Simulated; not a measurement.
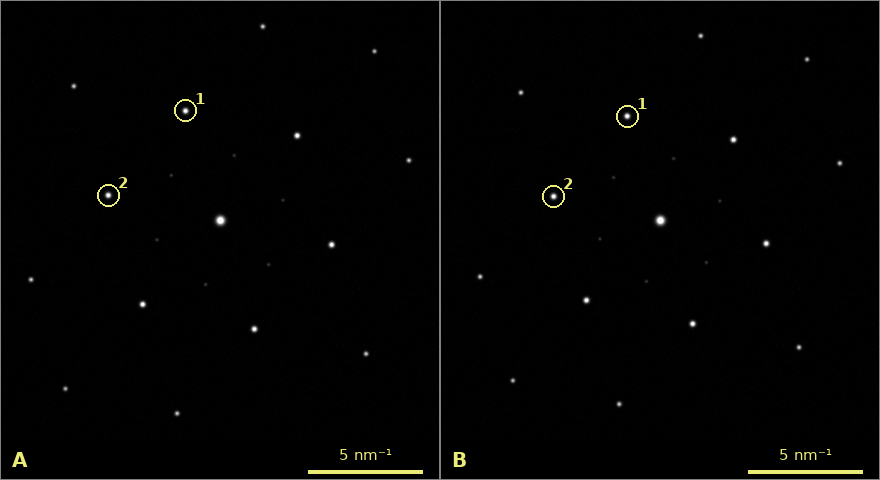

Kinematic electron diffraction patterns (120 kV, B = 0.5 Å², same scale) along [001] of the run's own cell, for the start and the end of one relaxation of Fe2As with DFT PBE, scalar-relativistic, plane waves, PAW. k mesh 12×12×16. The start is a generated model structure, and the relaxation ends in the nearest stationary point of its symmetry, not necessarily the ground state. Spot 1 is -2 1 0 and spot 2 is -1 -1 0 in both.

Start structure:

```
Fe As
1.0
     3.95450    0.00000    0.00000
    -1.97725    3.42470    0.00000
     0.00000    0.00000    2.93524
Fe As
2 1
Direct
  0.33333 0.66667 0.50000
  0.66667 0.33333 0.50000
  0.00000 0.00000 0.00000
```

### Which pattern belongs to the start structure, and which to the relaxed one?

A is the start: its cell gives d(1) = 1.977 Å, d(2) = 1.977 Å and an angle of 60.0°. B is the relaxed structure, with d(1) = 2.077 Å (+5.1 %), d(2) = 2.077 Å (+5.1 %) and 60.0°.

### Summarise the relaxation behind the change.

The volume changed by +3.4 % to 13.70 Å³ an atom; the fractional coordinates hardly changed; the space group stayed P6/mmm (No. 191); the free energy fell by 21 meV an atom. Relaxed cell: a = 4.155 Å, b = 4.155 Å, c = 2.750 Å, α = 90.00°, β = 90.00°, γ = 120.00°.

Run time: the PBE cell relaxation behind this (3 atoms in its input) needed 2.5 min of wall time on one thread of Intel Xeon 6975P-C (Granite Rapids), with a peak memory of 0.66 GiB. Command: `dft run input.yaml --threads 1 --pin off --max-ram 2560MiB --backend cpu --events-out ev --progress --plain --runs-dir out`. The host was shared, and the program was a development build.
